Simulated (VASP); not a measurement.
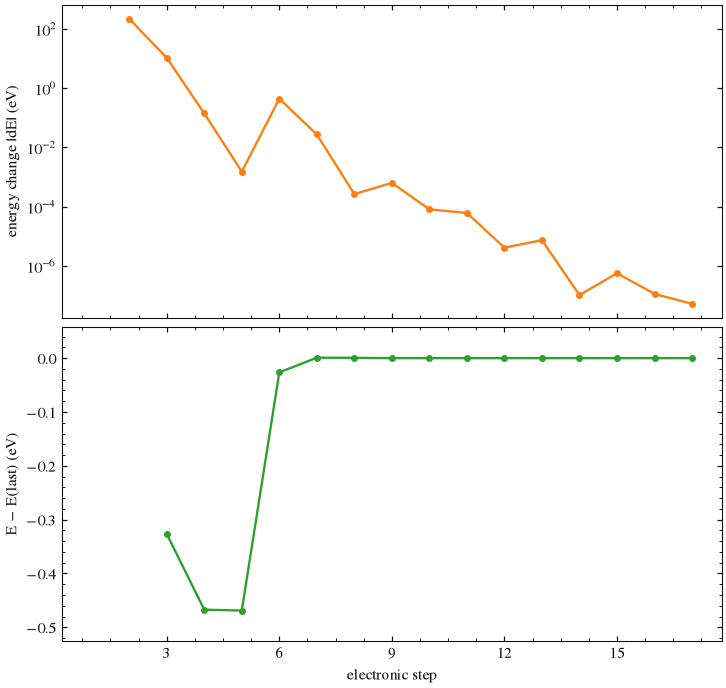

The plot shows the electronic steps of a calculation: energy change |dE|, free energy less its last value. The first two energies lie far off the scale and aren't drawn.

System: CdTe (P6_3mc, 4 atoms in the cell).
Method: DFT, PBE, plane waves, PAW (VASP); cutoff 520 eV, 6×6×4 k-mesh, Fermi–Dirac smearing of 0.02 eV.

Question: Was self-consistency reached?

Answer: It converged, after 17 steps. The energy change falls unevenly and jumps up by a factor of two or more 3 times on the way down, most sharply at step 6 (by a factor of about 300). The jump at step 6 comes where the charge density, held fixed for the first 5 steps, starts to be updated.

Run time: the PBE single point behind this (4 atoms in its input) took 76 s (wall time) on one MPI rank of Intel Xeon Platinum 8488C. The command was `mpirun -np 1 vasp_std`. The host was shared, so the time is rough.
